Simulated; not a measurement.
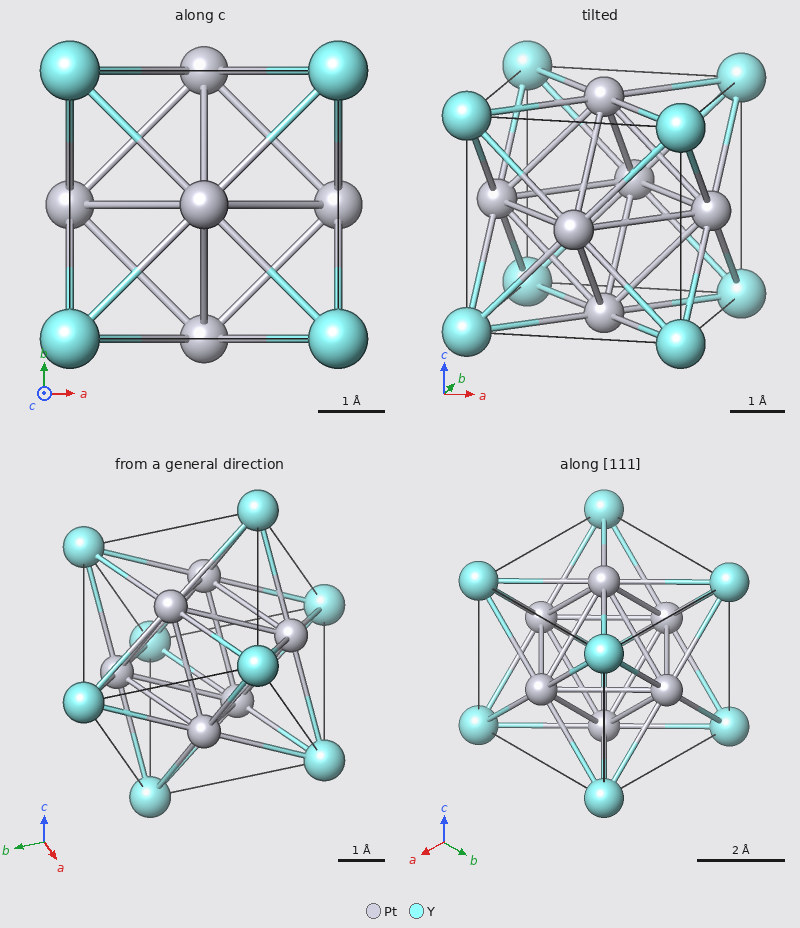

Shown here is a ball-and-stick view of the crystal, taken along the c axis, slightly off an axis, from a general direction and along [111]. One unit cell is framed, with atoms on its boundary repeated.

Edges and angles: a = 4.12 Å, b = 4.12 Å, c = 4.12 Å, α = 90.00°, β = 89.43°, γ = 90.00°.

### Formula?

YPt₃. The cell holds 1 Y, 3 Pt, counting shared atoms by their share.

### What kind of network do the bonds form?

The bonds build a three-dimensional framework.

### What structure would it have without the distortion?

Strictly the space group is Cmmm (No. 65, within 0.01 Å). It is a distorted form of a primitive cubic structure, space group Pm-3m (No. 221) within 0.25 Å: Cu₃Au (L1₂) type.

Provenance: a structure type known for this compound. The cell was then strained or its atoms displaced on purpose. It went into a calculation with the program.

Timing: the PBE single point behind this (4 atoms in its input) took 7.5 s on 2 threads of Intel Xeon at 2.7 GHz, with a peak memory of 0.51 GiB. The host was shared with other jobs. The program was a development build.
